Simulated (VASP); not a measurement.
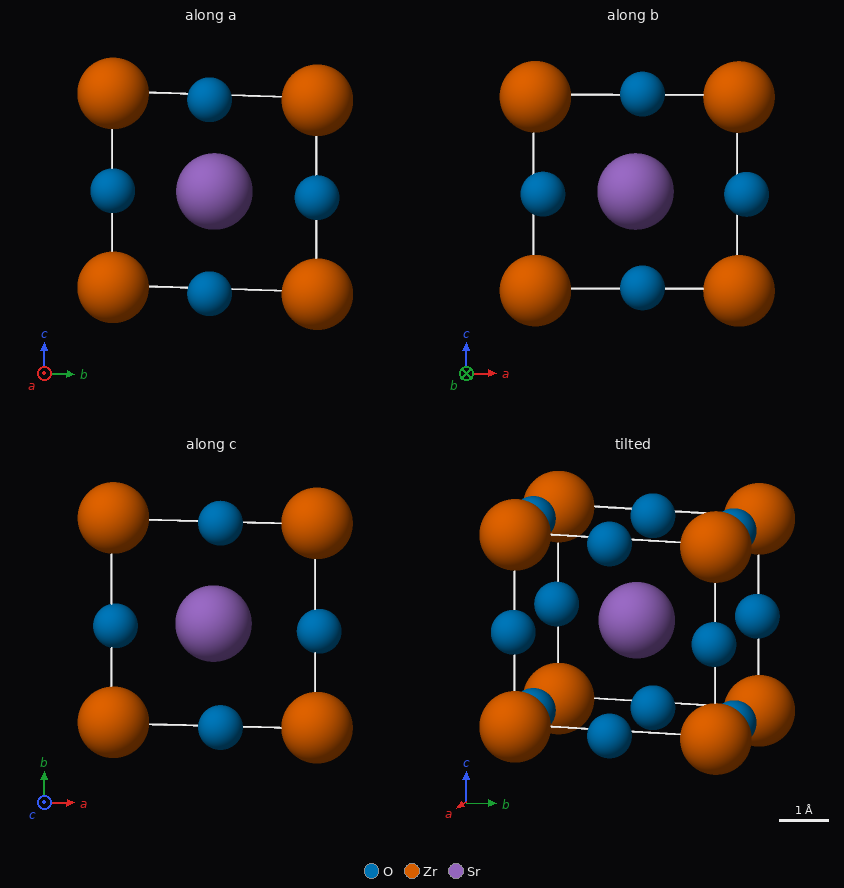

The figure gives a spheres-only picture of the atoms, viewed along the a axis, along the b axis, along the c axis and slightly off an axis. Lines trace the edges of the unit cell.

Lattice parameters: a = 4.230 Å, b = 4.245 Å, c = 4.027 Å, α = 91.92°, β = 90.02°, γ = 91.52°. Put a along x and b in the xy plane.

Question: Reconstruct the structure as a POSCAR file, with free fractional coordinates to two decimals.

Answer:
```
O Zr Sr
1.0
     4.230    0.000    0.000
    -0.113    4.244    0.000
    -0.002   -0.135    4.025
O Zr Sr
3 1 1
Direct
  0.05 0.00 0.49
  0.02 0.48 0.97
  0.53 0.99 0.00
  0.01 0.00 0.99
  0.50 0.50 0.50
```

The initial geometry was a structure type filled with these elements by a generator (whether the compound takes this form wasn't checked). Earlier steps of the study may have refined or changed the cell and positions. VASP was used for an electronic-structure calculation on it.

At this level of theory the cell isn't at rest (force components up to 1.4 eV/Å), so its distances can differ from those at equilibrium, the more so the softer the solid.

Time and hardware: the PBE single point behind this (5 atoms in its input) took 3.7 min of wall time on one MPI rank of Intel Xeon Platinum 8488C. Launch command: `mpirun -np 1 vasp_std`. The host was shared with other jobs.
